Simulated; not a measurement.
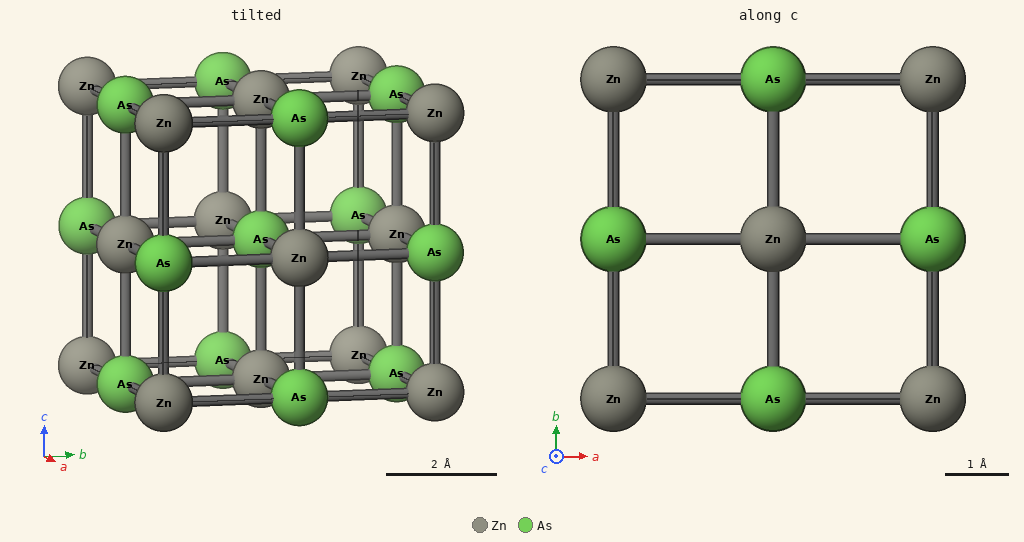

Drawn in the ball-and-stick manner and seen slightly off an axis and along the c axis. Lines trace the edges of the conventional unit cell. Cell: a = 5.14 Å, b = 5.14 Å, c = 5.14 Å, α = 90.00°, β = 90.00°, γ = 90.00°.

The picture shows a generated cell, made by putting these elements into a known structure type (the compound may or may not exist in this form); the geometry isn't optimised. The program was used for an electronic-structure calculation on it.

Question: Describe the crystal.

Answer: The compound is ZnAs. The symmetry is that of Fm-3m (No. 225), on a face-centred cubic lattice. The prototype is rock salt (NaCl type). Content of the cell: 4 Zn, 4 As (Z = 4). Zn sits among six As in an octahedral arrangement at about 2.6 Å. Each As atom has six Zn in an octahedral arrangement at about 2.6 Å around it. The bonds build a three-dimensional framework.

The calculation used an electronic-structure code, DFT, PAW plane waves, PBEsol, spin-orbit, with a plane-wave cutoff of 420 eV, k-points about 0.19 Å⁻¹ apart, Fermi-Dirac smearing of 0.037 eV, no moments seeded, so the run stays non-magnetic, spinor wavefunctions.

Question: What is the band gap, if any?

Answer: No gap: in this calculation bands cross the Fermi level.

Question: How charged are the atoms, by the Bader scheme?

Answer: Zn +0.42 e; As -0.42 e.

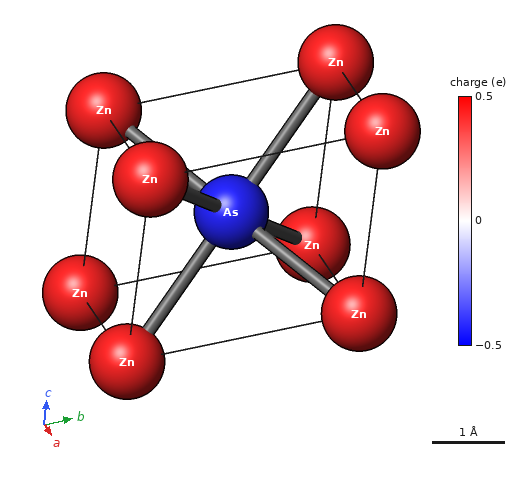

The atoms coloured by those charges. The run's cell of 2 atoms is drawn, so axes and origin can differ from the first picture.

Question: Does the calculation find this structure at rest?

Answer: No. All forces vanish to within 0.01 eV/Å. The pressure is 2.6 GPa, so the cell would expand.

Cost: the run behind this (2 atoms in its input) needed 30 s on 2 threads of Arm Neoverse N1, with a peak memory of 0.52 GiB. Command: `dft run input.yaml --threads 2 --pin off --max-ram 5120MiB --backend cpu --events-out ev --progress --plain --runs-dir out`. The host was shared with other jobs. The program was a development build.
